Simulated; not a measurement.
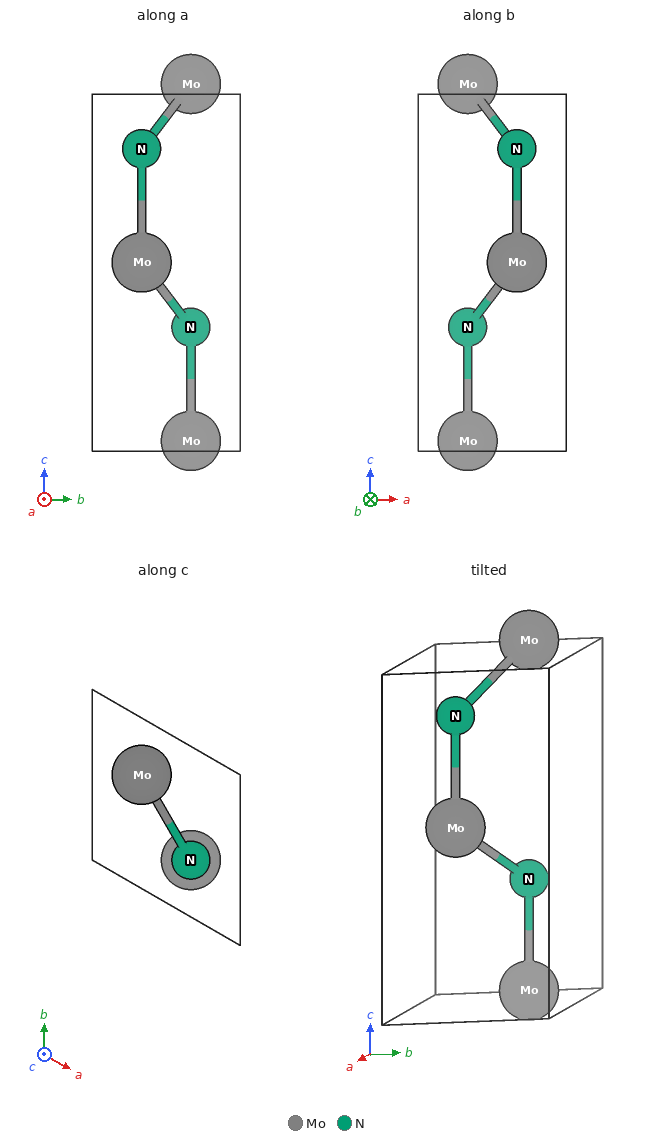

View along the a axis, along the b axis, along the c axis and slightly off an axis, drawn as a ball-and-stick model. The frame is the conventional unit cell; atoms at its boundary are shown with their periodic copies.

Lattice parameters: a = 2.9715 Å, b = 2.9715 Å, c = 6.2179 Å, α = 90.000°, β = 90.000°, γ = 120.000°.

> Convert the drawing into a CIF with its space group and independent sites, with free fractional coordinates to two decimals.

```cif
data_structure
_symmetry_space_group_name_H-M 'P 63 m c'
_symmetry_Int_Tables_number 186
_cell_length_a 2.9715
_cell_length_b 2.9715
_cell_length_c 6.2179
_cell_angle_alpha 90.000
_cell_angle_beta 90.000
_cell_angle_gamma 120.000
_cell_volume 47.55
loop_
_atom_site_label
_atom_site_type_symbol
_atom_site_symmetry_multiplicity
_atom_site_Wyckoff_symbol
_atom_site_fract_x
_atom_site_fract_y
_atom_site_fract_z
_atom_site_occupancy
Mo1 Mo 2 b 0.3333 0.6667 0.03 1
N1 N 2 b 0.3333 0.6667 0.35 1
```

Origin of the cell: a structure type filled with these elements by a generator (whether the compound takes this form wasn't checked). It is drawn as it came out of a relaxation with the program, DFT, PBE, PAW with the program's default frozen-core files, scalar-relativistic.

Cost: the run behind this (4 atoms in its input) needed 2.2 min (wall time) on one thread (processor not recorded). The command was `dft run input.yaml --threads 1 --pin off --max-ram 3072MiB --backend cpu --events-out ev --progress --plain --runs-dir out`. The program was a development build.
